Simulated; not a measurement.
# Two runs on Ta

System: Ta (Fm-3m, 1 atom in the cell).
Method of run 1: DFT PBE, scalar-relativistic, plane waves, PAW, no spin polarisation.

The structure was made by a generator; it need not be a known phase. Text and figures count atoms from 1; the logs count them from 0 in places.

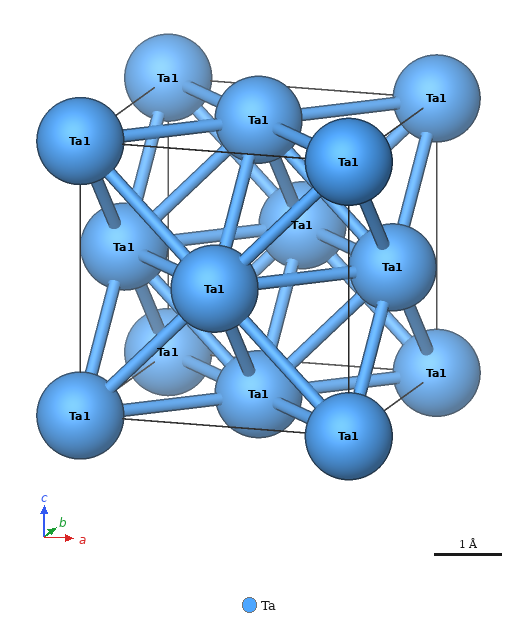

Fig. 1: The structure as given in the input (ball-and-stick view of the cell 4 times as large as that of the calculation, set on its symmetry axes, seen slightly off an axis; atoms are numbered from 1 in the order of the input). Near neighbours in the crystal (not all of them lie inside the picture): Ta has 12 Ta at 2.99 Å.

## The input, run 1
```yaml
crystal:
  lattice:
    - [0.0, 2.1162810329, 2.1162810329]
    - [2.1162810329, 0.0, 2.1162810329]
    - [2.1162810329, 2.1162810329, 0.0]
  atoms:
    - { symbol: Ta, position: [0.0, 0.0, 0.0] }
basis:
  ecutwfc: 600
  ecutrho_ratio: 5
kpoints:
  mp_grid: { grid: [8, 8, 8] }
hamiltonian:
  xc: pbe
scf:
  occupations: { method: gaussian, width: 0.05 }
output:
  forces: true
  stress: true
  eigenvalues: true
```

Hardware: 4 threads of an Arm (aarch64) CPU, shared host.

## Output, shortened to warnings, some set-up lines, iterations and results (run 1)
```
Basis set: ecut = 600 eV, 609 PW (Γ), exchange–correlation on 54×54×54 points (8 copies of the dense FFT grid, shifted against one another)
Symmetry: 48 space group operations
k-points: 29 of 512
Initial density: superposition of atomic densities (neutral atoms: chi_scale 0, normalization atom), corrected by the library's trained network
[...]
SCF iter   1: F=—  HF=-9931.997760 eV  |F-HF|=—  |Δ(HF+E_count)|=         —  Δρ=4.44e-3  dr2=2.16e-3  ethr=1.77e-3  ⟨swp⟩=6.0  Hψ=1889  notcnv=0
SCF iter   2: F=—  HF=-9931.997675 eV  |F-HF|=—  |Δ(HF+E_count)|=   8.59e-5  Δρ=2.22e-3  dr2=4.16e-4  ethr=1.66e-5  ⟨swp⟩=2.2  Hψ=633  notcnv=0
SCF iter   3: F=—  HF=-9931.997782 eV  |F-HF|=—  |Δ(HF+E_count)|=   1.08e-4  Δρ=2.39e-4  dr2=5.90e-6  ethr=3.20e-6  ⟨swp⟩=1.0  Hψ=304  notcnv=0
SCF iter   4: F=—  HF=-9931.997783 eV  |F-HF|=—  |Δ(HF+E_count)|=   4.43e-7  Δρ=5.39e-5  dr2=1.23e-7  ethr=4.54e-8  ⟨swp⟩=2.9  Hψ=472  notcnv=0
SCF iter   5: F=-9931.997783 eV  HF=-9931.997783 eV  |F-HF|=1.16e-10  |Δ(HF+E_count)|=   7.16e-8  Δρ=7.33e-6  dr2=4.49e-9  ethr=9.48e-10  ⟨swp⟩=2.4  Hψ=490  notcnv=0
SCF iter   6: F=-9931.997783 eV  HF=-9931.997783 eV  |F-HF|=2.31e-10  |Δ(HF+E_count)|=  3.11e-10  Δρ=2.43e-6  dr2=4.14e-10  ethr=3.46e-11  ⟨swp⟩=3.5  Hψ=1085  notcnv=0
SCF 1 converged in 6 iterations: F = -9931.997783 eV  dr2 = 4.14e-10
SCF converged after 6 iterations
Free energy (F): -9931.997783 eV
Harris-Foulkes:  -9931.997783 eV  (|F-HF|=2.31e-10)
Internal energy: -9931.993493 eV  (E = F + TS)
E sigma→0 (E₀):  -9931.995638 eV
Entropy (-TS):   -0.004290 eV (-4.290 meV/atom)
Fermi energy:    17.939242 eV
--- Per-component energies (eV) ---
  E_band       = -117.740778
  E_kinetic    = 364.458941
  E_local      = -575.943419  (includes V_loc(G=0)·N_el)
  E_nonlocal   = 13.964915
  E_hartree    = 197.784458
  E_xc         = -217.968438
  E_vxc        = -203.370381  (∫ρ·V_xc dr)
  E_paw        = -8396.241276  (= ΣΔE_a)
  E_vpaw       = -112.419599  (= ΣTr[D̂ρ^β])
  E_aug_tail   = 0.000002  (compensation charges beyond the density's cutoff)
  E_ewald      = -1318.048675
  E_smearing   = -0.004290  (= −TS)
  E_closure    = 0.000000  (closes the sum)
  Σ components = -9931.997783   (vs F -9931.997783, Δ=0.00e0)
--- Forces (eV/Å), atoms counted from 1 ---
  atom   1  Ta    -0.00000000     0.00000000    -0.00000000
  max |Σ_I F_I| component: 4.52e-32 eV/Å
--- Stress (GPa, compression-positive) ---
        0.072958      -0.000000       0.000000
       -0.000000       0.072958      -0.000000
        0.000000      -0.000000       0.072958
  P = ⅓ Tr σ = 0.0730 GPa (0.730 kbar)
```

For run 2 the input was changed thus:
```diff
-  xc: pbe
+  xc: hse06
```

Predict how the results change.

The total energies belong to different methods, so their difference says nothing on which is more stable or more accurate. The pressure goes from 0.07 to −2.01 GPa. The functional changes from PBE to HSE06. The SCF takes 15 iterations against 6.

## Output, shortened to warnings, some set-up lines, iterations and results (run 2)
```
Warning: output.stress: scf.convergence.dr2_threshold = 1e-7 eV (the SCF's general default) is looser than the 1e-10 eV advised for a printed stress (1e-10 eV for each atom of the cell: 1). What an SCF threshold leaves in a stress goes as its square root, and in the free energy as the threshold itself, and one threshold admits the most on a small cell: of the crystals measured, under no hybrid …
Warning: output.stress: scf.exx.energy_threshold = 1e-6 eV is looser than the 1e-8 eV advised for a stress under a hybrid functional (1e-8 eV for each atom of the cell: 1). Every SCF of the exchange loop can meet its threshold on dr2 while the loop round them stops early: no threshold on dr2 bounds what that leaves in the stress. Set scf.exx.energy_threshold to 1e-8 eV or tighter. The threshold …
Basis set: ecut = 600 eV, 609 PW (Γ), exchange–correlation on 54×54×54 points (8 copies of the dense FFT grid, shifted against one another)
Symmetry: 48 space group operations
k-points: 29 of 512
Initial density: superposition of atomic densities (neutral atoms: chi_scale 0, normalization atom), corrected by the library's trained network
[...]
SCF iter   1: F=—  HF=-9931.996334 eV  |F-HF|=—  |Δ(HF+E_count)|=         —  Δρ=7.08e-3  dr2=9.84e-3  ethr=1.77e-3  ⟨swp⟩=6.4  Hψ=1274  notcnv=0
SCF iter   2: F=—  HF=-9931.992564 eV  |F-HF|=—  |Δ(HF+E_count)|=   3.77e-3  Δρ=2.15e-3  dr2=5.37e-4  ethr=4.10e-6  ⟨swp⟩=2.0  Hψ=1212  notcnv=0
SCF iter   3: F=—  HF=-9931.992561 eV  |F-HF|=—  |Δ(HF+E_count)|=   2.14e-6  Δρ=6.34e-4  dr2=2.60e-5  ethr=4.10e-6  ⟨swp⟩=2.9  Hψ=552  notcnv=0
SCF iter   4: F=—  HF=-9931.992578 eV  |F-HF|=—  |Δ(HF+E_count)|=   1.71e-5  Δρ=3.93e-5  dr2=1.69e-7  ethr=2.00e-7  ⟨swp⟩=2.9  Hψ=541  notcnv=0
SCF iter   5: F=—  HF=-9931.992579 eV  |F-HF|=—  |Δ(HF+E_count)|=   5.59e-8  Δρ=5.89e-6  dr2=6.04e-9  ethr=1.30e-9  ⟨swp⟩=3.0  Hψ=651  notcnv=0
[... 8 lines ...]
SCF iter   1: F=—  HF=-9932.504384 eV  |F-HF|=—  |Δ(HF+E_count)|=         —  Δρ=9.46e-5  dr2=7.42e-7  ethr=4.83e-7  ⟨swp⟩=3.6  Hψ=769  notcnv=0
SCF iter   2: F=—  HF=-9932.504385 eV  |F-HF|=—  |Δ(HF+E_count)|=   7.84e-7  Δρ=6.01e-5  dr2=2.31e-7  ethr=3.73e-9  ⟨swp⟩=3.0  Hψ=624  notcnv=0
SCF iter   3: F=—  HF=-9932.504385 eV  |F-HF|=—  |Δ(HF+E_count)|=   5.74e-8  Δρ=3.34e-5  dr2=6.38e-8  ethr=1.52e-9  ⟨swp⟩=2.0  Hψ=510  notcnv=0
SCF iter   4: F=-9932.504385 eV  HF=-9932.504385 eV  |F-HF|=1.95e-10  |Δ(HF+E_count)|=   6.93e-9  Δρ=1.27e-6  dr2=8.52e-10  ethr=4.63e-10  ⟨swp⟩=2.8  Hψ=546  notcnv=0
SCF 3 converged in 4 iterations: F = -9932.504385 eV  dr2 = 8.52e-10
  Residual-converged pass: ⟨swp⟩=3.1  Hψ=655  notcnv=0  max |occ|·‖R‖ = 2.2e-6 eV (tolerance 2.4e-6 eV)  dr2=8.40e-10  dr2_onsite=8.10e-12  max |Δocc| = 9.1e-12
hybrid outer 2: dexx = +1.735e-6 eV, tail = 5.36e-9 eV, Δε = 4.47e-3 eV (about 1.13e-4 eV left of the loop's levels)
hybrid SCF converged: 2 outer / 9 inner (+6 warm-up), last move |dexx| = 1.73e-6 eV, tail = 5.36e-9 eV
Stability not checked: this state was not tested for a lower state beside it, because the functional holds exact exchange (a hybrid, or Hartree-Fock), whose exchange loop this test does not read (fock_operator; see scf.lower_state_search)
Free energy (F): -9932.504385 eV
Frozen-core exchange: fock
Harris-Foulkes:  -9932.504385 eV  (|F-HF|=1.95e-10)
Internal energy: -9932.502708 eV  (E = F + TS)
E sigma→0 (E₀):  -9932.503546 eV
Entropy (-TS):   -0.001676 eV (-1.676 meV/atom)
Fermi energy:    18.015507 eV
--- Per-component energies (eV) ---
  E_band       = -142.502155
  E_kinetic    = 362.498285
  E_local      = -570.432551  (includes V_loc(G=0)·N_el)
  E_nonlocal   = 15.883910
  E_hartree    = 194.714602
  E_xc         = -173.763632
  E_vxc        = -161.367114  (∫ρ·V_xc dr)
  E_exx        = -35.601977  (= α·E_x^exact, valence–valence)
  E_paw        = -8404.399687  (= ΣΔE_a)
  E_vpaw       = -107.310233  (= ΣTr[D̂ρ^β])
  E_aug_tail   = 0.000002  (compensation charges beyond the density's cutoff)
  E_ewald      = -1318.048675
  E_core_change = -3.352986  (= ΣΔE_core)
  E_smearing   = -0.001676  (= −TS)
  E_closure    = 0.000001  (closes the sum)
  Σ components = -9932.504385   (vs F -9932.504385, Δ=0.00e0)
--- Forces (eV/Å), atoms counted from 1 ---
  atom   1  Ta    -0.00000000    -0.00000000     0.00000000
  max |Σ_I F_I| component: 6.16e-32 eV/Å
--- Stress (GPa, compression-positive) ---
       -2.009324      -0.000000      -0.000000
       -0.000000      -2.009324      -0.000000
        0.000000       0.000000      -2.009324
  P = ⅓ Tr σ = -2.0093 GPa (-20.093 kbar)
```

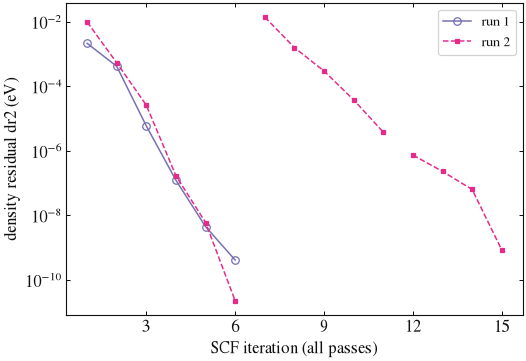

Fig. 2: Convergence of the two runs: density residual dr2 against the SCF iteration. A break in a curve parts two SCF passes. Run 1 takes 6 iterations in all, and run 2 takes 15.

## The two runs side by side

```csv
quantity,run 1,run 2
outcome,converged,converged
free energy per atom (eV),−9931.9978,−9932.5044
"energy per atom, smearing taken to zero (eV)",−9931.9956,−9932.5035
gap on the mesh (eV),0.00,0.00
pressure (GPa),0.07,−2.01
largest force (eV/Å),0.000,0.000
SCF iterations,6,15
irreducible k-points,29,29
plane waves at Γ,609,609
```

For both runs: Spin–orbit coupling is left out, which matters for Ta. For run 2: Warnings: the exchange loop's threshold is looser than advised for the stress; the SCF threshold is looser than advised for the printed stress.

Wall times: PBE single point, 0.38 s; HSE06 single point, 18 s. They ran on 4 threads (processor not recorded). The times give a sense of scale, and aren't a controlled comparison. The program was a development build.
